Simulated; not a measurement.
# What a change does: single-point calculation on TaRh2

System: TaRh2 (Fm-3m, 3 atoms in the cell).
Method of run A: DFT PBE, scalar-relativistic, plane waves, PAW, spin-polarised.

The structure was made by a generator, so it may or may not be a known phase. Text and figures count atoms from 1; the logs count them from 0 in places.

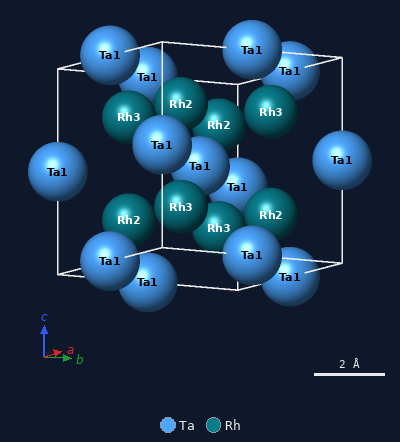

Fig. 1: The input geometry (spheres-only view of the cell 4 times as large as that of the calculation, set on its symmetry axes, seen at an oblique angle; atoms are numbered from 1 in the order of the input).

## Input, run A
```yaml
crystal:
  lattice:
    - [0.0, 2.9938839294, 2.9938839294]
    - [2.9938839294, 0.0, 2.9938839294]
    - [2.9938839294, 2.9938839294, 0.0]
  atoms:
    - { symbol: Ta, position: [0.5, 0.5, 0.5] }
    - { symbol: Rh, position: [0.25, 0.25, 0.25], spin: 1.0 }
    - { symbol: Rh, position: [0.75, 0.75, 0.75], spin: 1.0 }
basis:
  ecutwfc: 420
kpoints:
  mp_grid: { grid: [6, 6, 6] }
hamiltonian:
  xc: pbe
scf:
  occupations: { method: gaussian, width: 0.1 }
  lower_state_search: "off"
output:
  forces: true
  stress: true
  eigenvalues: true
  populations: true
magnetization:
  spin_polarized: true
```

Command:
```bash
dft run input.yaml --threads 1 --pin off --max-ram 2560MiB --backend cpu --events-out ev --progress --plain --runs-dir out
```

Hardware: 1 thread of Arm Neoverse V1, 24 GiB of memory available, shared host.

## Output, shortened to warnings, some set-up lines, iterations and results (run A)
```
WARN: the starting moments were not kept: the SCF closed with an absolute magnetisation of 3.1e-6 μB, where they sum to 2 μB in size (2 sites). That is at most 0.1 of that sum. Measured as dr2_m measures the in/out step, that magnetisation stands 1.8e-12 eV from none, at or under the dr2_threshold of 1.0e-7 eV: it is no larger than a step whose dr2_m would equal this threshold. The system may …
Basis set: ecut = 420 eV, 1067 PW (Γ), exchange–correlation on 60×60×60 points (8 copies of the dense FFT grid, shifted against one another)
Symmetry: 48 space group operations
k-points: 16 of 216
Initial density: superposition of atomic densities (chi_scale 0.1, normalization cell, long waves kept (reshape's long-wave potential 0.00 eV rms))
[...]
SCF iter   1: F=—  HF=-22741.657775 eV  |F-HF|=—  |Δ(HF+E_count)|=         —  Δρ=1.25e-1 (↑1.25e-1 ↓6.42e-2)  dr2=2.44e1  dr2_m=7.29e-1  M=0.381 μB ∫|m|=0.724 μB  β_m=0.30  …
SCF iter   2: F=—  HF=-22738.650391 eV  |F-HF|=—  |Δ(HF+E_count)|=    3.01e0  Δρ=4.99e-2 (↑4.99e-2 ↓2.78e-2)  dr2=8.95e-1  dr2_m=5.14e-1  M=0.116 μB ∫|m|=0.483 μB  β_m=0.30  …
SCF iter   3: F=—  HF=-22738.604178 eV  |F-HF|=—  |Δ(HF+E_count)|=   4.62e-2  Δρ=2.77e-2 (↑2.77e-2 ↓2.60e-2)  dr2=2.22e-1  dr2_m=2.68e-1  M=0.140 μB ∫|m|=0.417 μB  β_m=0.30  …
SCF iter   4: F=—  HF=-22738.647518 eV  |F-HF|=—  |Δ(HF+E_count)|=   4.33e-2  Δρ=1.99e-2 (↑1.53e-2 ↓1.99e-2)  dr2=2.61e-2  dr2_m=1.46e-1  M=0.129 μB ∫|m|=0.361 μB  β_m=0.30  …
SCF iter   5: F=—  HF=-22738.669456 eV  |F-HF|=—  |Δ(HF+E_count)|=   2.19e-2  Δρ=1.46e-2 (↑1.46e-2 ↓1.27e-2)  dr2=1.79e-2  dr2_m=8.96e-2  M=0.085 μB ∫|m|=0.298 μB  β_m=0.30  …
[... 5 lines ...]
SCF iter  11: F=—  HF=-22738.697875 eV  |F-HF|=—  |Δ(HF+E_count)|=   5.04e-6  Δρ=1.10e-4 (↑3.68e-5 ↓1.10e-4)  dr2=1.20e-5  dr2_m=1.59e-6  M=0.000 μB ∫|m|=0.004 μB  β_m=0.91  …
SCF iter  12: F=—  HF=-22738.697868 eV  |F-HF|=—  |Δ(HF+E_count)|=   7.41e-6  Δρ=1.55e-5 (↑9.57e-6 ↓1.55e-5)  dr2=4.67e-7  dr2_m=2.21e-8  M=0.000 μB ∫|m|=0.000 μB  β_m=0.96  …
SCF iter  13: F=-22738.697868 eV  HF=-22738.697868 eV  |F-HF|=3.43e-8  |Δ(HF+E_count)|=   1.24e-7  Δρ=3.95e-6 (↑3.95e-6 ↓3.78e-6)  dr2=4.62e-8  dr2_m=9.84e-11  M=-0.000 μB …
SCF iter  14: F=-22738.697868 eV  HF=-22738.697868 eV  |F-HF|=2.55e-11  |Δ(HF+E_count)|=   3.80e-9  Δρ=3.30e-7 (↑2.22e-7 ↓3.30e-7)  dr2=9.31e-11  dr2_m=1.62e-11  M=-0.000 μB …
SCF 1 converged in 14 iterations: F = -22738.697868 eV  dr2 = 9.31e-11
SCF converged after 14 iterations
Magnetization: -0.0000 μB (23.5000 up, 23.5000 down)
Absolute magnetization: 0.0000 μB (∫|ρ↑−ρ↓|, with the PAW one-centre terms)
Spin contamination: 0.0000 ħ² per cell (⟨S²⟩ above its minimum at these occupations)
Per-site moments (μB) at R_I (Å): [(-5.010654981106903e-7, 1.0695215597724803), (-1.7961590168242482e-7, 1.0695215597724803), (-1.7961590172156772e-7, 1.0695215597724803)]
Free energy (F): -22738.697868 eV
Harris-Foulkes:  -22738.697868 eV  (|F-HF|=2.55e-11)
Internal energy: -22738.692224 eV  (E = F + TS)
E sigma→0 (E₀):  -22738.695046 eV
Entropy (-TS):   -0.005644 eV (-1.881 meV/atom)
Fermi energy:    17.061116 eV
--- Per-component energies (eV) ---
  E_band       = -473.960621
  E_kinetic    = 1511.522028
  E_local      = -4736.646175  (includes V_loc(G=0)·N_el)
  E_nonlocal   = 726.271986
  E_hartree    = 1720.783774
  E_xc         = -661.090180
  E_vxc        = -759.524845  (∫ρ·V_xc dr)
  E_paw        = -15571.596112  (= ΣΔE_a)
  E_vpaw       = -657.153442  (= ΣTr[D̂ρ^β])
  E_aug_tail   = 0.001984  (compensation charges beyond the density's cutoff)
  E_ewald      = -5727.939528
  E_smearing   = -0.005644  (= −TS)
  E_closure    = 0.000000  (closes the sum)
  Σ components = -22738.697868   (vs F -22738.697868, Δ=0.00e0)
--- Forces (eV/Å), atoms counted from 1 ---
  atom   1  Ta     0.00000000    -0.00000000     0.00000000
  atom   2  Rh     0.00000000    -0.00000000     0.00000000
  atom   3  Rh     0.00000000     0.00000000    -0.00000000
  max |Σ_I F_I| component: 6.94e-18 eV/Å
--- Stress (GPa, compression-positive) ---
        0.012007      -0.000000       0.000000
        0.000000       0.012007       0.000000
       -0.000000      -0.000000       0.012007
  P = ⅓ Tr σ = 0.0120 GPa (0.120 kbar)
--- Löwdin populations: 3 sites ---
  site symbol       q [e]    m [muB]
     0     Ta     12.5766    -0.0000
     1     Rh     17.0961    -0.0000
     2     Rh     17.0961    -0.0000
  spilling = 0.004918 (of n_electrons = 47.000000)
```

For run B the input was changed thus:
```diff
-    - [0.0, 2.9938839294, 2.9938839294]
-    - [2.9938839294, 0.0, 2.9938839294]
-    - [2.9938839294, 2.9938839294, 0.0]
+    - [0.0, 2.7725848, 2.7725848]
+    - [2.7725848, 0.0, 2.7725848]
+    - [2.7725848, 2.7725848, 0.0]
-    - { symbol: Rh, position: [0.25, 0.25, 0.25], spin: 1.0 }
-    - { symbol: Rh, position: [0.75, 0.75, 0.75], spin: 1.0 }
+    - { symbol: Rh, position: [0.25, 0.25, 0.25] }
+    - { symbol: Rh, position: [0.75, 0.75, 0.75] }
-  populations: true
-magnetization:
-  spin_polarized: true
```

How does run B compare with run A?

With the same functional and potentials, run B lies 689.4 meV per atom higher. The pressure goes from 0.01 to 73.82 GPa. The volume per atom goes from 17.89 to 14.21 Å³. The SCF takes 7 iterations against 14. The plane waves at Γ go from 1067 to 869. The two runs start from different initial densities, which also moves the count.

## Output, shortened to warnings, some set-up lines, iterations and results (run B)
```
Basis set: ecut = 420 eV, 869 PW (Γ), exchange–correlation on 54×54×54 points (8 copies of the dense FFT grid, shifted against one another)
Symmetry: 48 space group operations
k-points: 16 of 216
Initial density: superposition of atomic densities (neutral atoms: chi_scale 0, normalization atom), corrected by the library's trained network
[...]
SCF iter   1: F=—  HF=-22736.635135 eV  |F-HF|=—  |Δ(HF+E_count)|=         —  Δρ=8.90e-3  dr2=2.62e-2  ethr=1.77e-3  ⟨swp⟩=5.5  Hψ=1848  notcnv=0
SCF iter   2: F=—  HF=-22736.630553 eV  |F-HF|=—  |Δ(HF+E_count)|=   4.58e-3  Δρ=4.72e-3  dr2=6.66e-3  ethr=5.57e-5  ⟨swp⟩=1.9  Hψ=631  notcnv=0
SCF iter   3: F=—  HF=-22736.629654 eV  |F-HF|=—  |Δ(HF+E_count)|=   8.98e-4  Δρ=9.27e-4  dr2=3.29e-4  ethr=1.42e-5  ⟨swp⟩=2.0  Hψ=603  notcnv=0
SCF iter   4: F=—  HF=-22736.629689 eV  |F-HF|=—  |Δ(HF+E_count)|=   3.50e-5  Δρ=2.75e-4  dr2=4.50e-5  ethr=7.00e-7  ⟨swp⟩=2.1  Hψ=584  notcnv=0
SCF iter   5: F=—  HF=-22736.629693 eV  |F-HF|=—  |Δ(HF+E_count)|=   3.67e-6  Δρ=1.13e-4  dr2=5.64e-6  ethr=9.58e-8  ⟨swp⟩=2.0  Hψ=624  notcnv=0
SCF iter   6: F=—  HF=-22736.629693 eV  |F-HF|=—  |Δ(HF+E_count)|=   3.97e-7  Δρ=2.63e-5  dr2=2.04e-7  ethr=1.20e-8  ⟨swp⟩=2.0  Hψ=602  notcnv=0
SCF iter   7: F=-22736.629693 eV  HF=-22736.629693 eV  |F-HF|=7.05e-9  |Δ(HF+E_count)|=   1.37e-8  Δρ=4.41e-6  dr2=9.66e-9  ethr=2.13e-10  ⟨swp⟩=8.8  Hψ=1823  notcnv=0
SCF 1 converged in 7 iterations: F = -22736.629693 eV  dr2 = 9.66e-9
SCF converged after 7 iterations
Free energy (F): -22736.629693 eV
Harris-Foulkes:  -22736.629693 eV  (|F-HF|=7.05e-9)
Internal energy: -22736.616644 eV  (E = F + TS)
E sigma→0 (E₀):  -22736.623169 eV
Entropy (-TS):   -0.013049 eV (-4.350 meV/atom)
Fermi energy:    22.883515 eV
--- Per-component energies (eV) ---
  E_band       = -234.813166
  E_kinetic    = 1539.166450
  E_local      = -4082.294422  (includes V_loc(G=0)·N_el)
  E_nonlocal   = 732.511034
  E_hartree    = 1504.885645
  E_xc         = -670.171856
  E_vxc        = -771.820300  (∫ρ·V_xc dr)
  E_paw        = -15575.589530  (= ΣΔE_a)
  E_vpaw       = -662.154478  (= ΣTr[D̂ρ^β])
  E_aug_tail   = 0.001950  (compensation charges beyond the density's cutoff)
  E_ewald      = -6185.125916
  E_smearing   = -0.013049  (= −TS)
  E_closure    = 0.000000  (closes the sum)
  Σ components = -22736.629693   (vs F -22736.629693, Δ=0.00e0)
--- Forces (eV/Å), atoms counted from 1 ---
  atom   1  Ta     0.00000000     0.00000000    -0.00000000
  atom   2  Rh     0.00000000    -0.00000000     0.00000000
  atom   3  Rh     0.00000000     0.00000000    -0.00000000
  max |Σ_I F_I| component: 3.70e-17 eV/Å
--- Stress (GPa, compression-positive) ---
       73.820126       0.000000       0.000000
       -0.000000      73.820126       0.000000
        0.000000       0.000000      73.820126
  P = ⅓ Tr σ = 73.8201 GPa (738.201 kbar)
```

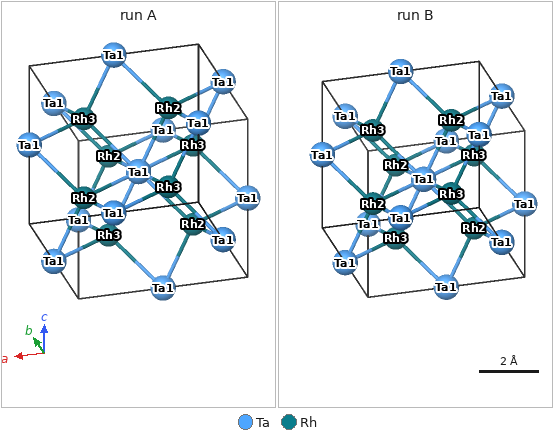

Fig. 2: The two input geometries at one scale (ball-and-stick view of the cell 4 times as large as that of the calculation, set on its symmetry axes, seen at an oblique angle). No atom moves by more than 0.005 Å relative to the cell. Cell: a = b = c 5.988 → 5.545 Å (−7.4 %). Volume −20.6 %. Among the contacts that change: Ta1–Rh2 2.593 → 2.401 Å.

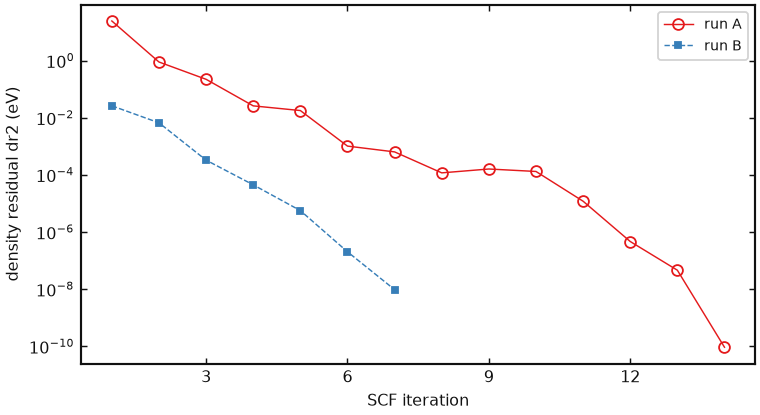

Fig. 3: Convergence of the two runs: density residual dr2 against the SCF iteration. Run A takes 14 iterations in all, and run B takes 7.

## The two runs side by side

```tsv
quantity	run A	run B
outcome	converged	converged
free energy per atom (eV)	−7579.5660	−7578.8766
energy per atom, smearing taken to zero (eV)	−7579.5650	−7578.8744
gap on the mesh (eV)	0.00	0.00
net moment of the cell (μB)	0.00	–
absolute moment of the cell (μB)	0.00	–
pressure (GPa)	0.01	73.82
volume per atom (Å³)	17.89	14.21
largest force (eV/Å)	0.000	0.000
SCF iterations	14	7
irreducible k-points	16	16
plane waves at Γ	1067	869
wall time (shared host)	5.2 s	1.5 s
```

For both runs: Spin–orbit coupling is left out, which matters for Ta. For run A: Warnings: starting moments were lost or changed. For run B: The cell is under a pressure of 74 GPa at this level, so it is not at its volume of zero pressure.
